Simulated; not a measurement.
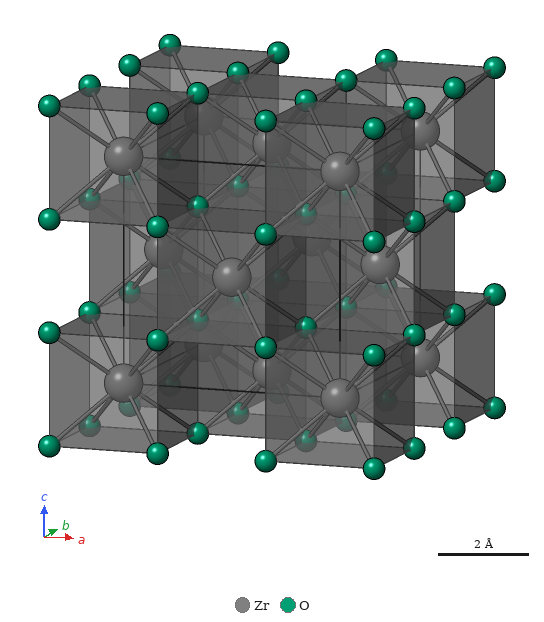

**Figure 1.** The structure (polyhedral view of the cell 4 times as large as that of the calculation, set on its symmetry axes, seen slightly off an axis; polyhedra are completed across the faces of the cell). An atom can appear more than once, as a periodic image.

Single-point calculation, with input and output: ZrO2

The run: single-point calculation of ZrO2 (3 atoms in the cell). Method and program: DFT PBE, scalar-relativistic, plane waves, PAW, no spin polarisation.

It belongs to a series of runs on one base structure; here: volume 11.275 Å³/atom.

**What the program printed**
```
Engine: dft, aarch64-unknown-linux-gnu
Pseudopotentials: kind: paw
Pseudopotential: Zr, paw, valence charge 12, recommended cutoff 420 eV (normal), Zr.paw
Pseudopotential: O, paw, valence charge 6, recommended cutoff 420 eV (normal), O.paw
Functional definition: PBE
  parameter kappa = 0.804
  parameter beta = 0.06672455060314922
  exchange = pbe_x(kappa = kappa, mu = beta*pi^2/3)
  correlation = pbe_c(beta = beta)
Crystal: 3 atoms, lattice volume = 33.824 Å³
Basis set: ecut = 420 eV, 645 PW (Γ), exchange–correlation on 50×50×50 points (8 copies of the dense FFT grid, shifted against one another)
Bands: 16, of which v1, the nominal top of the filled ones, is band 12 counted from 1 (11 counted from 0)
Symmetry: 48 space group operations
Space group: Fm-3m (ITA 225), of the structure as read, at distance tolerance 3.2e-5 Å
k-points: 72 of 1728
Non-local potential: Zr, projectors of the file, l = 0: 3, l = 1: 2, l = 2: 2, l = 3: 2
Non-local potential: O, projectors of the file, l = 0: 2, l = 1: 2, l = 2: 1
PAW form: soft (Blöchl's): semilocal exchange-correlation on the pseudo side does not see the compensation charge
PAW one-centre angular grid: Zr, 590 points (default); XC on 64 Gauss nodes
PAW one-centre angular grid: O, 110 points (default); XC on 64 Gauss nodes
Initial density: superposition of atomic densities (neutral atoms: chi_scale 0, normalization atom), corrected by the library's trained network
Initial wavefunctions: pseudopotential atomic-orbital guess
Functional: x = pbe(κ = 0.804, μ = 0.2195149727645171), c = pbe(β = 0.06672455060314922)
SCF iter   1: F=—  HF=-5323.817790 eV  |F-HF|=—  |Δ(HF+E_count)|=         —  Δρ=2.18e-3  dr2=1.18e-3  ethr=1.77e-3  ⟨swp⟩=5.5  Hψ=5273  notcnv=0
preconditioner: auto → none  [insulator: Δε(μ)=3.321 eV  Ē_g=17.079 eV  σ=0.050 eV  W_gap=1.00  n_scr=14 (ndim 8)  ℏωp=29.9 eV  f_vac=0.025  D(μ)=0.00/eV (n_scr^D=0)  ε∞_Penn≈4.1]
SCF iter   2: F=—  HF=-5323.817628 eV  |F-HF|=—  |Δ(HF+E_count)|=   1.61e-4  Δρ=1.56e-3  dr2=6.85e-4  ethr=4.90e-6  ⟨swp⟩=2.1  Hψ=2670  notcnv=0
SCF iter   3: F=—  HF=-5323.817482 eV  |F-HF|=—  |Δ(HF+E_count)|=   1.46e-4  Δρ=5.61e-4  dr2=1.83e-5  ethr=2.86e-6  ⟨swp⟩=2.0  Hψ=1564  notcnv=0
SCF iter   4: F=—  HF=-5323.817625 eV  |F-HF|=—  |Δ(HF+E_count)|=   1.42e-4  Δρ=1.74e-4  dr2=1.86e-6  ethr=7.61e-8  ⟨swp⟩=2.0  Hψ=1732  notcnv=0
iter 5 did not close the SCF: its close was put off for the readings that it lacked (scf_convergence_deferred on its scf_iter line)
SCF iter   5: F=-5323.817633 eV  HF=-5323.817633 eV  |F-HF|=4.23e-8  |Δ(HF+E_count)|=   8.02e-6  Δρ=1.31e-5  dr2=1.88e-8  ethr=7.74e-9  ⟨swp⟩=2.0  Hψ=2015  notcnv=0
SCF iter   6: F=-5323.817633 eV  HF=-5323.817633 eV  |F-HF|=1.26e-9  |Δ(HF+E_count)|=   5.25e-8  Δρ=2.97e-6  dr2=2.04e-9  ethr=7.85e-11  ⟨swp⟩=2.0  Hψ=4009  notcnv=0
SCF 1 converged in 6 iterations: F = -5323.817633 eV  dr2 = 2.04e-9
  greatest PAW one-centre occupation: 0.995 electrons in one spin orbital (limit 2), on the Zr atom at site 0 (counted from 0), in its partial waves of l = 0
SCF converged after 6 iterations
Free energy (F): -5323.817633 eV
Harris-Foulkes:  -5323.817633 eV  (|F-HF|=1.26e-9)
Internal energy: -5323.817633 eV  (E = F + TS)
E sigma→0 (E₀):  -5323.817633 eV
Fermi energy:    13.383649 eV
--- Per-component energies (eV) ---
  E_band       = -70.618903
  E_kinetic    = 685.647877
  E_local      = -1159.683703  (includes V_loc(G=0)·N_el)
  E_nonlocal   = 171.069643
  E_hartree    = 382.142948
  E_xc         = -311.523493
  E_vxc        = -382.244880  (∫ρ·V_xc dr)
  E_paw        = -3268.619286  (= ΣΔE_a)
  E_vpaw       = -149.697835  (= ΣTr[D̂ρ^β])
  E_aug_tail   = 0.004992  (compensation charges beyond the density's cutoff)
  E_ewald      = -1822.856611
  E_smearing   = -0.000000  (= −TS)
  E_closure    = -0.000000  (closes the sum)
  Σ components = -5323.817633   (vs F -5323.817633, Δ=0.00e0)
--- Forces (eV/Å), atoms counted from 1 ---
  atom   1  Zr    -0.00000000    -0.00000000     0.00000000
  atom   2  O     -0.00000000    -0.00000000    -0.00000000
  atom   3  O     -0.00000000     0.00000000    -0.00000000
  max |Σ_I F_I| component: 8.10e-18 eV/Å
--- Stress (GPa, compression-positive) ---
       -2.412882       0.000000       0.000000
       -0.000000      -2.412882      -0.000000
        0.000000       0.000000      -2.412882
  P = ⅓ Tr σ = -2.4129 GPa (-24.129 kbar)
--- Band table (eV; the first three rows and the last of 72) ---
  k-point 0: bands = ["-36.4645", "-14.2796", "-14.2796", "-14.2796", "-6.3358", "-3.8695", "6.6552", "6.6552", "6.6552", "11.2156", "11.2156", "11.2156", "15.0273", "15.0273", "18.1290", "20.7965"]
  k-point 1: bands = ["-36.4618", "-14.3250", "-14.2839", "-14.2839", "-6.2427", "-3.9386", "6.7213", "6.7213", "6.8377", "11.0424", "11.0859", "11.0859", "15.1597", "15.1597", "18.3724", "20.5390"]
  k-point 2: bands = ["-36.4543", "-14.4450", "-14.2954", "-14.2954", "-5.9966", "-4.1095", "6.9048", "6.9048", "7.3337", "10.6181", "10.7852", "10.7852", "15.4470", "15.4470", "18.7387", "20.1767"]
  k-point 71: bands = ["-36.4101", "-14.6955", "-14.6955", "-14.4391", "-4.6746", "-4.6746", "7.1058", "7.1818", "9.4056", "9.4056", "10.3931", "11.5445", "16.0691", "16.1913", "17.8070", "17.8070"]
```

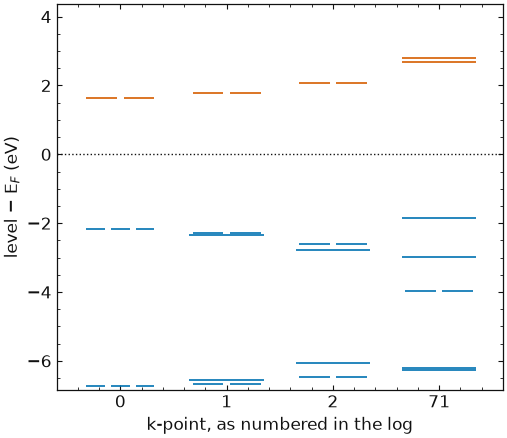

**Figure 2.** Kohn–Sham levels near the Fermi level (dotted) at the few k-points that the log prints; levels within 0.02 eV of each other stand side by side. Among these points the highest filled and lowest empty levels are 3.48 eV apart; the gap on the full mesh, 3.29 eV, has an edge at a point that isn't printed.

The run was set up as follows.

**The input**
```yaml
crystal:
  lattice:
    - [0.0, 2.5668390485, 2.5668390485]
    - [2.5668390485, 0.0, 2.5668390485]
    - [2.5668390485, 2.5668390485, 0.0]
  atoms:
    - { symbol: Zr, position: [0.0, 0.0, 0.0] }
    - { symbol: O, position: [0.25, 0.25, 0.25] }
    - { symbol: O, position: [0.75, 0.75, 0.75] }
basis:
  ecutwfc: 420
  ecutrho_ratio: 4
kpoints:
  mp_grid: { grid: [12, 12, 12] }
hamiltonian:
  xc: pbe
scf:
  occupations: { method: gaussian, width: 0.05 }
output:
  forces: true
  stress: true
  eigenvalues: true
```

Launch command:
```bash
dft run input.yaml --threads 2 --pin off --max-ram 2662MiB --backend cpu --events-out ev --progress --plain --runs-dir out
```

**Summary**

```csv
quantity,value
outcome,converged
space group (tolerance 0.01 Å),Fm-3m (225)
electrons treated,24
free energy,−5323.8176 eV
Fermi energy,13.384 eV
gap on the k-point mesh,3.29 eV
pressure,−2.41 GPa
largest force (length of the vector),under 0.001 eV/Å
hardware,"2 threads of Arm Neoverse V2, 24 GiB of memory available, shared host"
wall time,0.89 s (CPU time 1.6 s)
peak memory,0.32 GiB
```
